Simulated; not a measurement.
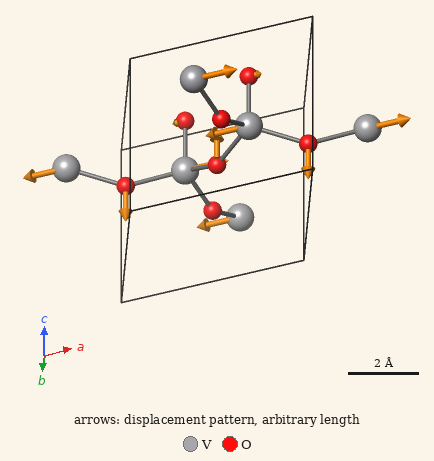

One vibrational mode of a crystal of V$_{2}$O$_{5}$ (a generated structure) at the zone centre. Displacements are drawn as orange arrows; their common scale and sign are arbitrary. Style: ball-and-stick. Shown: the cell of the calculation, from a free direction.

Method: DFT PBE, scalar-relativistic, plane waves, PAW.

Input
```yaml
crystal:
  lattice:
    - [5.898709725, 0.0, 0.0]
    - [-2.9493548625, 5.1084324714, 0.0]
    - [0.0, 0.0, 4.876784564]
  atoms:
    - { symbol: V, position: [0.3333333333, 0.6666666667, 0.5742094058] }
    - { symbol: V, position: [0.6666666667, 0.3333333333, 0.5742094058] }
    - { symbol: O, position: [0.3333333333, 0.6666666667, 0.8996523674] }
    - { symbol: O, position: [0.0, 0.5, 0.4652663638] }
    - { symbol: O, position: [0.5, 0.5, 0.4652663638] }
    - { symbol: O, position: [0.5, 0.0, 0.4652663638] }
    - { symbol: O, position: [0.6666666667, 0.3333333333, 0.8996523674] }
basis:
  ecutwfc: 420
kpoints:
  mp_grid: { grid: [6, 6, 6] }
hamiltonian:
  xc: pbe
scf:
  occupations: { method: fixed }
output:
  eigenvalues: true
phonons:
  method: dfpt
  dielectric: true
  rigid_motions: translations
  eigenvectors: true
  qmesh: [1, 1, 2]
  temperatures: { t_max: 1000, t_step: 100 }
  qpath:
    path:
      - [[0.0, 0.0, 0.0], [0.5, 0.0, 0.0], [0.33333333, 0.33333333, 0.0], [0.0, 0.0, 0.0], [0.0, 0.0, 0.5], [0.5, 0.0, 0.5], [0.33333333, 0.33333333, 0.5], [0.0, 0.0, 0.5]]
      - [[0.5, 0.0, 0.5], [0.5, 0.0, 0.0]]
      - [[0.33333333, 0.33333333, 0.5], [0.33333333, 0.33333333, 0.0]]
    npoints: 8
```

Launched with:
```bash
dft run input.yaml --threads 1 --pin off --max-ram 2560MiB --backend cpu --events-out ev --progress --plain --runs-dir out
```

Frequencies are those without the non-analytic (LO–TO) term.

> Describe the mode and give its frequency.

This is the E₂ mode (doubly degenerate; one member of the set is drawn) at 542 cm⁻¹, optical level 8 of 12, counted from below, Raman-active by symmetry. Atoms of one kind move against one another, with no net shift of any sublattice; the kinetic energy is shared as V 80 %, O 20 %.

The PBE phonon run behind this needed 31 min of wall time on one thread of Arm Neoverse V1, with a peak memory of 2 GiB. The host was shared with other jobs. The program was a development build.
